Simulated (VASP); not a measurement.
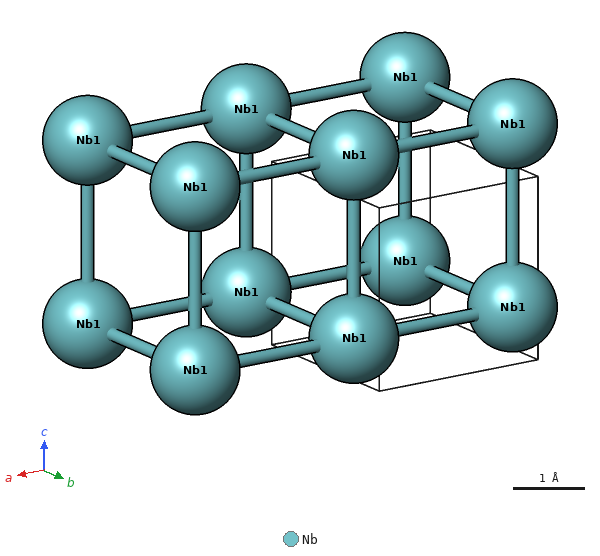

**Figure 1.** The input geometry (ball-and-stick view of the cell of the calculation, repeated 3 × 2 × 2, seen at an oblique angle; atoms are numbered from 1 in the order of the input). Near neighbours in the crystal (not all of them lie inside the picture): Nb has 6 Nb at 2.72 Å.

**Core levels calculation, with input and output: Nb (part 1 of 2)**

The run: core levels calculation of Nb (Pm-3m, 1 atom in the cell). Method and program: Kohn-Sham DFT of a periodic cell, PBEsol with rVV10, DFT+U, spin-orbit coupling, VASP PAW PBE potentials, gw, light, no spin polarisation (VASP 6.6.1).

The structure was built on a prototype by a generator; it need not be a known phase. Some settings of this run were made unusual or wrong on purpose.

INCAR:
```
SYSTEM = Nb
ALGO = Fast
BPARAM = 20.0
CPARAM = 0.0093
EDIFF = 1E-7
ENCUT = 550
GGA = PS
GGA_COMPAT = .False.
ICORELEVEL = 1
ISIF = 2
ISMEAR = 0
IVDW_NL = 2
LASPH = .True.
LCHARG = .False.
LDAU = .True.
LDAUJ = 0
LDAUL = 2
LDAUPRINT = 1
LDAUTYPE = 2
LDAUU = 5
LMAXMIX = 4
LORBIT = 11
LREAL = .False.
LSORBIT = .True.
LUSE_VDW = .True.
LWAVE = .False.
MAGMOM = 0 0 0
NELM = 57
PREC = Accurate
SIGMA = 1.0
```

KPOINTS:
```
k-points
0
Gamma
  7 7 7
  0 0 0
```

POSCAR:
```
Nb
1.0
    2.7196400000      0.0000000000      0.0000000000
    0.0000000000      2.7196400000      0.0000000000
    0.0000000000      0.0000000000      2.7196400000
Nb
1
Direct
    0.5000000000      0.5000000000      0.5000000000
```

Machine: 1 thread of Intel Xeon (Granite Rapids), 96 GiB of memory available, shared host.

Command:
```bash
cat potpaw_PBE.64/Nb_sv_GW/POTCAR > POTCAR
mpirun -np 1 vasp_ncl > vasp.out
```

OSZICAR:
```
N       E                     dE             d eps       ncg     rms          rms(c)
DAV:   1     0.152439318530E+03    0.15244E+03   -0.79954E+03   800   0.140E+03
DAV:   2     0.450887279611E+01   -0.14793E+03   -0.14352E+03  1192   0.656E+02
DAV:   3    -0.777862812532E+01   -0.12288E+02   -0.12018E+02  1192   0.149E+02
DAV:   4    -0.831580452423E+01   -0.53718E+00   -0.53339E+00  1316   0.347E+01
DAV:   5    -0.832303469466E+01   -0.72302E-02   -0.71982E-02  1136   0.419E+00    0.435E+01
RMM:   6    -0.751677830797E+01    0.80626E+00   -0.12614E+00  1035   0.144E+01    0.264E+01
RMM:   7    -0.750596754235E+01    0.10811E-01   -0.21321E+00  1102   0.139E+01    0.292E+00
RMM:   8    -0.746356117523E+01    0.42406E-01   -0.21165E-01   985   0.100E+01    0.213E+00
RMM:   9    -0.746409412605E+01   -0.53295E-03   -0.77324E-02  1009   0.375E+00    0.462E-01
RMM:  10    -0.746484106863E+01   -0.74694E-03   -0.19111E-02  1052   0.248E+00    0.414E-01
RMM:  11    -0.746509936303E+01   -0.25829E-03   -0.69940E-03  1216   0.109E+00    0.174E-01
RMM:  12    -0.746523677639E+01   -0.13741E-03   -0.11490E-03  1135   0.362E-01    0.654E-02
RMM:  13    -0.746527621369E+01   -0.39437E-04   -0.29804E-04  1311   0.169E-01    0.129E-01
RMM:  14    -0.746528454123E+01   -0.83275E-05   -0.79734E-05  1320   0.570E-02    0.133E-01
RMM:  15    -0.746528728310E+01   -0.27419E-05   -0.26311E-05  1212   0.270E-02    0.217E-01
RMM:  16    -0.746528655660E+01    0.72650E-06   -0.25371E-05  1198   0.328E-02    0.609E-02
RMM:  17    -0.746528689294E+01   -0.33634E-06   -0.73143E-06  1201   0.170E-02    0.494E-02
RMM:  18    -0.746528705011E+01   -0.15717E-06   -0.41020E-06  1169   0.120E-02    0.256E-02
RMM:  19    -0.746528706990E+01   -0.19789E-07   -0.13208E-06   854   0.791E-03    0.769E-03
RMM:  20    -0.746528718140E+01   -0.11150E-06   -0.58090E-07   735   0.456E-03    0.119E-02
RMM:  21    -0.746528721429E+01   -0.32897E-07   -0.23970E-07   683   0.261E-03
   1 F= -.74652872E+01 E0= -.72322742E+01  d E =-.466026E+00  mag=    -0.0000     0.0000    -0.0000
```

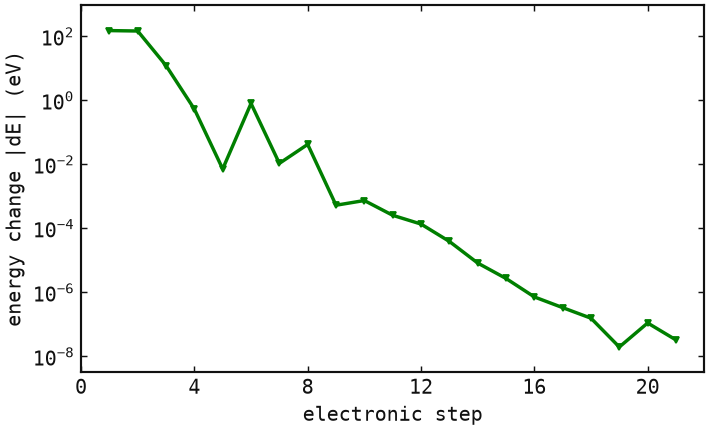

**Figure 2.** Convergence of the self-consistent field: energy change |dE| against the electronic step. It takes 21 electronic steps. The density is held fixed in the first few steps, and dE rises again when its update begins.

Parts of OUTCAR:
```
SYSTEM = Nb
   BPARAM = 20.0
   EDIFF = 1E-7
   ENCUT = 550
   GGA = PS
   ISIF = 2
   ISMEAR = 0
   IVDW_NL = 2
   LASPH = .True.
   LORBIT = 11
   LREAL = .False.
   LSORBIT = .True.
   NELM = 57
   PREC = Accurate

 ion  position               nearest neighbor table
   1  0.500  0.500  0.500-

  LATTYP: Found a simple cubic cell.
 ALAT       =     2.7196400000

  Lattice vectors:

 A1 = (   2.7196400000,   0.0000000000,   0.0000000000)
 A2 = (   0.0000000000,   2.7196400000,   0.0000000000)
 A3 = (   0.0000000000,   0.0000000000,   2.7196400000)

Analysis of symmetry for initial positions (statically):
=====================================================================
 Subroutine PRICEL returns:
 Original cell was already a primitive cell.

 Routine SETGRP: Setting up the symmetry group for a
 simple cubic supercell.

 Subroutine GETGRP returns: Found 48 space group operations
 (whereof 48 operations were pure point group operations)
 out of a pool of 48 trial point group operations.

The static configuration has the point symmetry O_h .

Analysis of symmetry for dynamics (positions and initial velocities):
=====================================================================
 Subroutine PRICEL returns:
 Original cell was already a primitive cell.

 Routine SETGRP: Setting up the symmetry group for a
 simple cubic supercell.

 Subroutine GETGRP returns: Found 48 space group operations
 (whereof 48 operations were pure point group operations)
 out of a pool of 48 trial point group operations.

The dynamic configuration has the point symmetry O_h .

Analysis of structural, dynamic, and magnetic symmetry:
=====================================================================
 Subroutine PRICEL returns:
 Original cell was already a primitive cell.

 Routine SETGRP: Setting up the symmetry group for a
 simple cubic supercell.

 Subroutine GETGRP returns: Found 48 space group operations
 (whereof 48 operations were pure point group operations)
 out of a pool of 48 trial point group operations.

The overall configuration has the point symmetry O_h .

 Subroutine INISYM returns: Found 48 space group operations
 (whereof 48 operations are pure point group operations),
 and found     1 'primitive' translations

----------------------------------------------------------------------------------------

                                     Primitive cell

  volume of cell :      20.1157

  direct lattice vectors                    reciprocal lattice vectors
     2.719640000  0.000000000  0.000000000     0.367695724  0.000000000  0.000000000
     0.000000000  2.719640000  0.000000000     0.000000000  0.367695724  0.000000000
     0.000000000  0.000000000  2.719640000     0.000000000  0.000000000  0.367695724

  length of vectors
     2.719640000  2.719640000  2.719640000     0.367695724  0.367695724  0.367695724

  position of ions in fractional coordinates (direct lattice)
     0.500000000  0.500000000  0.500000000

  ion indices of the primitive-cell ions
   primitive index   ion index
                 1           1

----------------------------------------------------------------------------------------

 KPOINTS: k-points

Automatic generation of k-mesh.
 Grid dimensions read from file:
 generate k-points for:    7    7    7

 Generating k-lattice:

  Cartesian coordinates                     Fractional coordinates (reciprocal lattice)
     0.052527961  0.000000000  0.000000000     0.142857143  0.000000000  0.000000000
     0.000000000  0.052527961  0.000000000     0.000000000  0.142857143  0.000000000
     0.000000000  0.000000000  0.052527961     0.000000000  0.000000000  0.142857143

  Length of vectors
     0.052527961  0.052527961  0.052527961

  Shift w.r.t. Gamma in fractional coordinates (k-lattice)
     0.000000000  0.000000000  0.000000000

 Subroutine IBZKPT returns following result:
 ===========================================

 Found     20 irreducible k-points:

 Following reciprocal coordinates:
            Coordinates               Weight
  0.000000  0.000000  0.000000      1.000000
  0.142857  0.000000  0.000000      6.000000
  0.285714  0.000000  0.000000      6.000000
  0.428571  0.000000  0.000000      6.000000
  0.142857  0.142857  0.000000     12.000000
  0.285714  0.142857  0.000000     24.000000
  0.428571  0.142857  0.000000     24.000000
  0.285714  0.285714  0.000000     12.000000
  0.428571  0.285714  0.000000     24.000000
  0.428571  0.428571  0.000000     12.000000
  0.142857  0.142857  0.142857      8.000000
  0.285714  0.142857  0.142857     24.000000
  0.428571  0.142857  0.142857     24.000000
  0.285714  0.285714  0.142857     24.000000
  0.428571  0.285714  0.142857     48.000000
  0.428571  0.428571  0.142857     24.000000
  0.285714  0.285714  0.285714      8.000000
  0.428571  0.285714  0.285714     24.000000
  0.428571  0.428571  0.285714     24.000000
  0.428571  0.428571  0.428571      8.000000
   k-points           NKPTS =     20   k-points in BZ     NKDIM =     20   number of bands    NBANDS=     20
   number of dos      NEDOS =    301   number of ions     NIONS =      1
   total plane-waves  NPLWV =  13824
   dimension x,y,z NGX =    24 NGY =   24 NGZ =   24
   dimension x,y,z NGXF=    48 NGYF=   48 NGZF=   48
   ions per type =               1
   NGX,Y,Z   is equivalent  to a cutoff of  14.67, 14.67, 14.67 a.u.
   NGXF,Y,Z  is equivalent  to a cutoff of  29.34, 29.34, 29.34 a.u.
 SYSTEM =  Nb
   PREC   = accura    normal or accurate (medium, high low for compatibility)
   ISTART =      0    job   : 0-new  1-cont  2-samecut
   ICHARG =      2    charge: 1-file 2-atom 10-const
   ISPIN  =      1    spin polarized calculation?
   LNONCOLLINEAR =      T non collinear calculations
   LSORBIT =      T    spin-orbit coupling
   LASPH  =      T    aspherical Exc in radial PAW
   ENCUT  =  550.0 eV  40.42 Ry    6.36 a.u.   5.20  5.20  5.20*2*pi/ulx,y,z
   NELM   =     57;   NELMIN=  2; NELMDL= -5     # of ELM steps
   EDIFF  = 0.1E-06   stopping-criterion for ELM
   LREAL  =      F    real-space projection
   EDIFFG = 0.1E-05   stopping-criterion for IOM
   NSW    =      0    number of steps for IOM
   IBRION =     -1    ionic relax: 0-MD 1-quasi-New 2-CG
   NFREE  =      0    steps in history (QN), initial steepest desc. (CG)
   ISIF   =      2    stress and relaxation
   ISYM   =      2    0-nonsym 1-usesym 2-fastsym
   POTIM  = 0.5000    time-step for ionic-motion
   TEBEG  =    0.0;   TEEND  =   0.0 temperature during run
   PSTRESS=    0.0 pullay stress
   NELECT =      13.0000    total number of electrons
   NUPDOWN=      -1.0000    fix difference up-down
   EMIN   =  10.00;   EMAX   =-10.00  energy-range for DOS
   EFERMI =   0.00;   METHOD = LEGACY
   ISMEAR =     0;   SIGMA  =   1.00  broadening in eV -4-tet -1-fermi 0-gaus
   EFERMI_NEDOS =   21; number of points for ismear=-14 and -15
   IALGO  =     68    algorithm
   IMIX   =      4    mixing-type and parameters
     AMIX     =   0.40;   BMIX     =  1.00
     AMIX_MAG =   1.60;   BMIX_MAG =  1.00
  volume/ion in A,a.u.               =      20.12       135.75
  Fermi-wavevector in a.u.,A,eV,Ry     =   1.415396  2.674710 27.257162  2.003345
  Thomas-Fermi vector in A             =   2.536839
   LORBIT       =     11    0 simple, 1 ext, 2 COOP (PROOUT), +10 PAW based schemes
 LDA+U is selected, type is set to LDAUTYPE =  2
   angular momentum for each species LDAUL =     2
   U (eV)           for each species LDAUU =   5.0
   J (eV)           for each species LDAUJ =   0.0
   GGA     = PS    functional components
   LHFCALC =     F    Hartree Fock is set to
   AEXX    =    0.0000 exact exchange contribution
   IVDW_NL    =     2    kernel type
   BPARAM     =20.0000
   IVDW    =     0    specifies the selected vdW correction
   LEPSILON=     F    determine dielectric tensor
   LRPA    =     F    only Hartree local field effects (RPA)
 RMM-DIIS sequential band-by-band and
 Gauss-broadening in eV      SIGMA  =   1.00
  energy-cutoff  :      550.00
  volume of cell :       20.12
 maximum number of plane-waves:      1238
 NGX is ok and might be reduce to    24
   NGX = 11   NGY = 11   NGZ = 11

 number of electron      13.0000001 magnetization      -0.0000000     -0.0000000     -0.0000000

 number of electron      13.0000001 magnetization       0.0000000      0.0000000      0.0000000

 number of electron      13.0000001 magnetization       0.0000000     -0.0000000      0.0000000

atom =   1  type =  1  l = 2

 onsite density matrix

spin component  1

  0.1431 -0.0000 -0.0000  0.0000 -0.0000      0.0000 -0.0000  0.0000  0.0000  0.0103
 -0.0000  0.1431 -0.0000  0.0000 -0.0000      0.0000  0.0000  0.0000  0.0024  0.0000
 -0.0000 -0.0000  0.3006 -0.0000 -0.0000     -0.0000 -0.0000 -0.0000 -0.0000 -0.0000
  0.0000  0.0000 -0.0000  0.1431  0.0000     -0.0000 -0.0024  0.0000  0.0000  0.0000
 -0.0000 -0.0000 -0.0000  0.0000  0.3006     -0.0103 -0.0000  0.0000 -0.0000 -0.0000

spin component  2
```

Cost: the VASP run behind this took 51 s of wall time on one MPI rank of Intel Xeon 6975P-C (Granite Rapids). The machine was shared with other jobs, which can slow a run.
